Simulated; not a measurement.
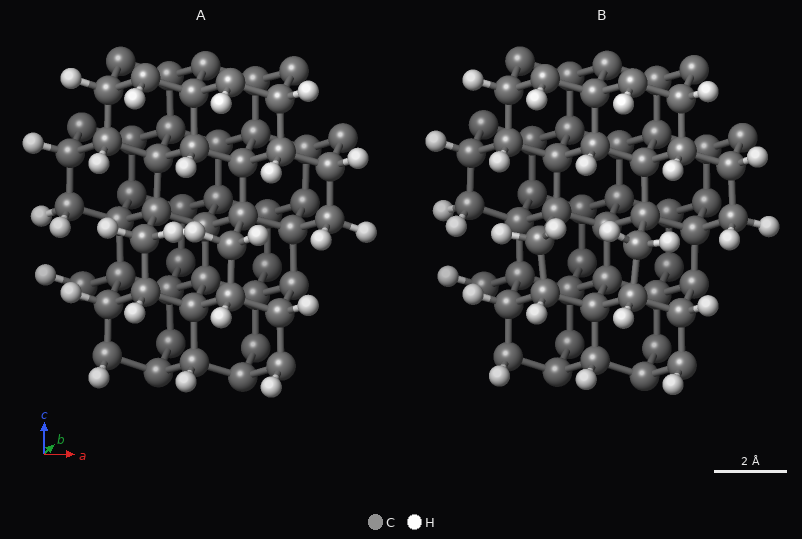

Two geometries of a wire of composition C84H46, drawn at one scale. One is the start of a relaxation, the other its converged end. Style: ball-and-stick. Shown: the atoms within 5.8 Å of the atom that moves most (axes of the cell of the calculation, with the vacuum cut short (origin shifted)), slightly off an axis.

These are results of DFT, PBEsol, PAW, plane waves, not measurements. (plane-wave cutoff 420 eV; k-point mesh 1 × 1 × 3; no spin polarisation; atoms relaxed in a fixed cell; force threshold 0.03 eV/Å; at most 80 steps)

### Which geometry has the lower energy?

Structure B is the relaxed one. The atom that moves furthest relative to the structure's centre is an H atom (0.54 Å). Largest moves by element: H 0.54 Å, C 0.19 Å. The cell stays as it was. Among the contacts that change: H–H 0.606 → 1.557 Å, C–H 1.204 → 1.090 Å, C–H 1.181 → 1.090 Å, C–C 1.607 → 1.529 Å. Near contacts open, among them: H–H (0.61 → 1.56 Å). Among the angles between lasting bonds that change: C–C–H 106.1° → 113.9°, H–C–H 110.3° → 103.2°, C–C–H 113.7° → 106.8°. The energy falls by 11.290 eV per cell of the calculation in 5 geometry steps. The largest force component goes from 13 to 0.0025 eV/Å. Cost: 13 s on 1 × NVIDIA GB200 with 8 threads of Arm Neoverse-V2, peak memory 2.5 GiB.
